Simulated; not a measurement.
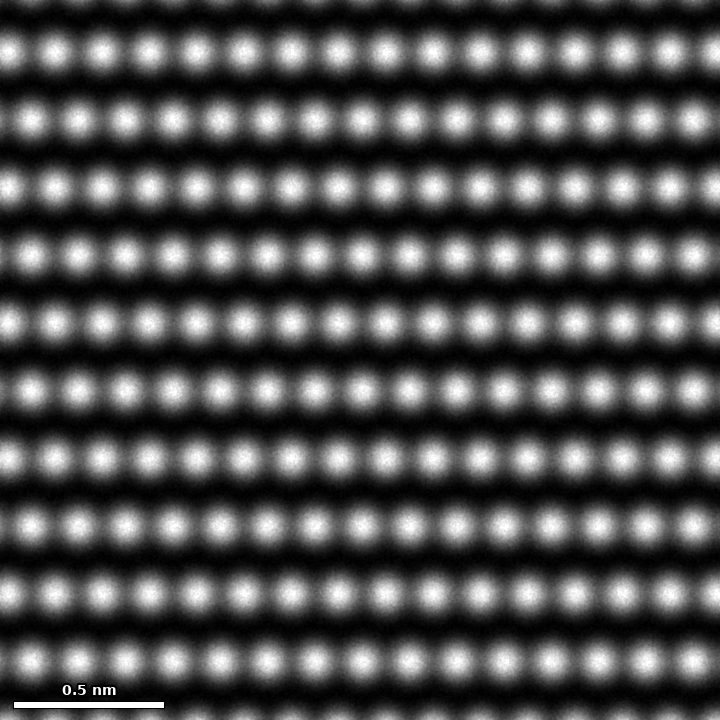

Dark-field STEM-like image of Te (I4_1/amd, No. 141) along [110]. The image is simulated as a sum over atoms of Z^1.6, blurred by a 1.04 Å probe (no channelling). Shot noise was added. Structure used: coordinates from a relaxation with the program, DFT PBE, scalar-relativistic, plane waves, PAW; the starting structure was generated, so it need not be a known form of this composition.

Question: Describe what the image shows.

Answer: The columns repeat on a centred rectangular net of 1.58 × 4.52 Å (plane group c2mm). All columns are alike (Te). The shortest distance between visible columns is 1.58 Å in projection. Along the beam the structure repeats every 9.03 Å (by the cell; the image doesn't show it).

Cost: the PBE cell relaxation behind this (2 atoms in its input) took 2.6 min (wall time) on one thread (processor not recorded). The program was a development build.
